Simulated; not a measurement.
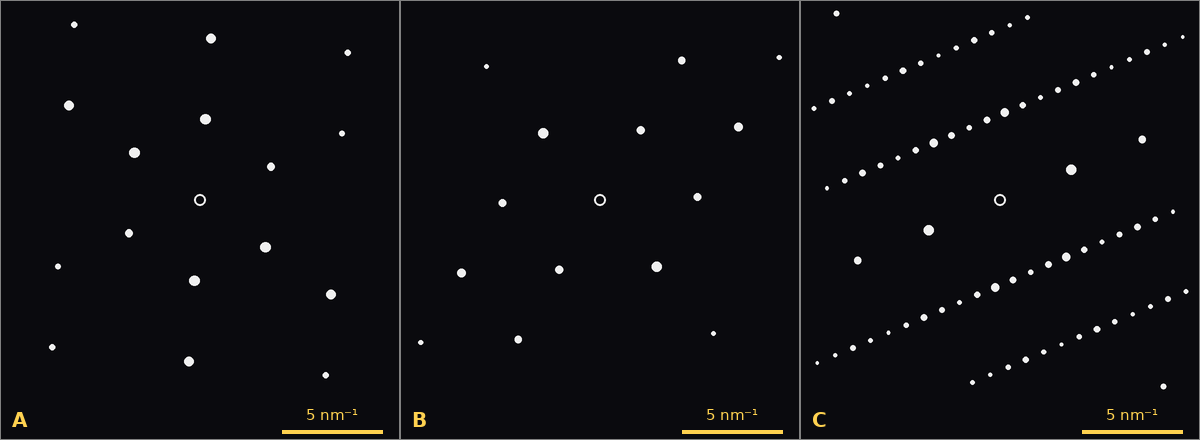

Computed electron diffraction patterns, 120 kV, single scattering only, B = 0.5 Å².

All three come from Ta, space group P6_3/mmc (No. 194), a = 2.941 Å, c = 10.349 Å (hexagonal axes). Structure: the geometry relaxed with the program, DFT, BLYP, plane waves (420 eV) with PAW, scalar-relativistic; the starting structure was generated, so it need not be a known form of this composition.

Assign the zone axes [100], [101], [311] to A, B and C.

A is [101]: centred rectangular net of 0 1 0 at d = 2.55 Å and 1 0 -1 at d = 2.47 Å, at 61.0°. B is [311]: oblique net of 0 1 -1 at d = 2.47 Å and -1 1 2 at d = 2.29 Å, at 70.7°. C is [100]: rectangular net of 0 0 1 (itself extinct) at d = 10.35 Å and 0 1 0 at d = 2.55 Å, at 90.0°.

Timing: the BLYP relaxation behind this (4 atoms in its input) took 26 s on 2 threads of Arm Neoverse V2. The host was shared, and the program was a development build.
